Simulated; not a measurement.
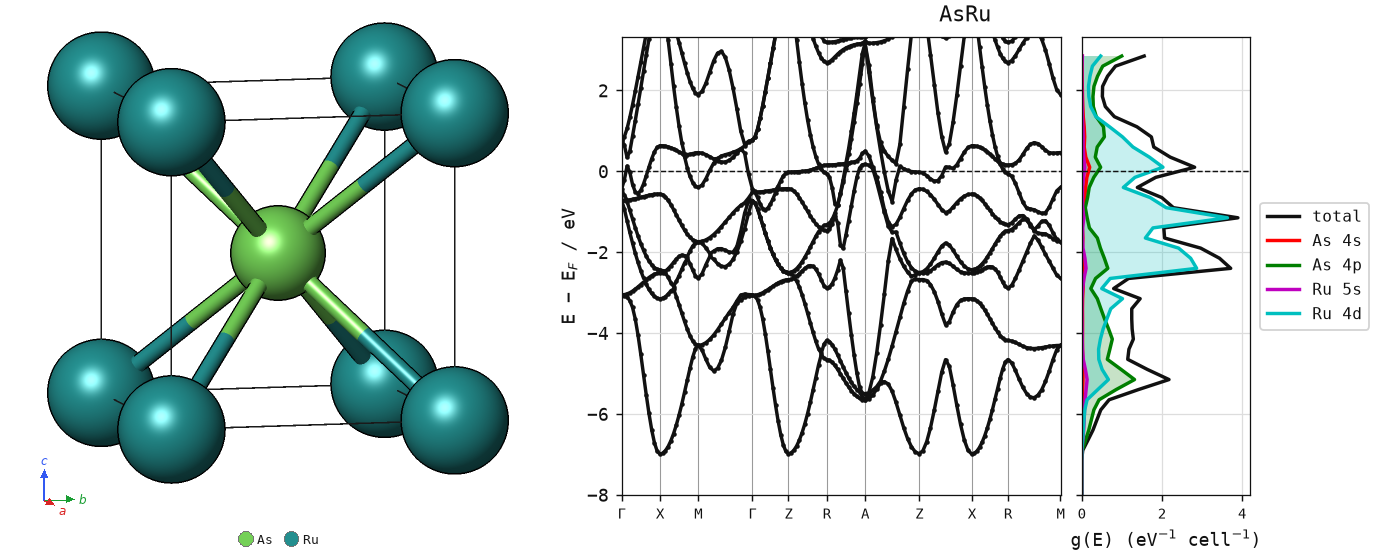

Band structure and density of states, beside the structure. Energies are counted from the Fermi level. The path runs straight from each named point to the next. The partial curves are projected on Löwdin-orthogonalised atomic shells.

System: AsRu, space group P4/mmm (No. 123), 2 atoms in the cell.

Space group P4/mmm (No. 123). a = 3.220 Å, b = 3.220 Å, c = 3.419 Å, α = 90.00°, β = 90.00°, γ = 90.00°
| atom | site | symmetry | x | y | z |
| --- | --- | --- | --- | --- | --- |
| As | 1d | 4/mmm | 0.5000 | 0.5000 | 0.5000 |
| Ru | 1a | 4/mmm | 0.0000 | 0.0000 | 0.0000 |

Computed with an electronic-structure code: DFT with r2SCAN, PAW plane waves, no spin polarisation, 10×10×10 k mesh.

### Does this material conduct, going by its bands?

A metal: 3 bands cross the Fermi level along this path.

### Which states dominate at the Fermi level?

By projected weight, the states within 0.3 eV of the Fermi level are Ru 4d (75 %) and As 4p (15 %).

### Which levels at M lie nearest to the Fermi level?

At M the nearest levels lie 0.40 eV below and 0.46 eV above the Fermi level.

The structure was built from a prototype or by substitution, so it need not be a known phase. The cell is at −27 GPa in this functional.

Cost: the run behind this (2 atoms in its input) took 18 s (wall time) on one thread of Intel Xeon 6975P-C (Granite Rapids). Launch command: `dft run input.yaml --threads 1 --pin off --max-ram 2560MiB --backend cpu --events-out ev --progress --plain --runs-dir out`. The host was shared, so the time is rough. The program was a development build.
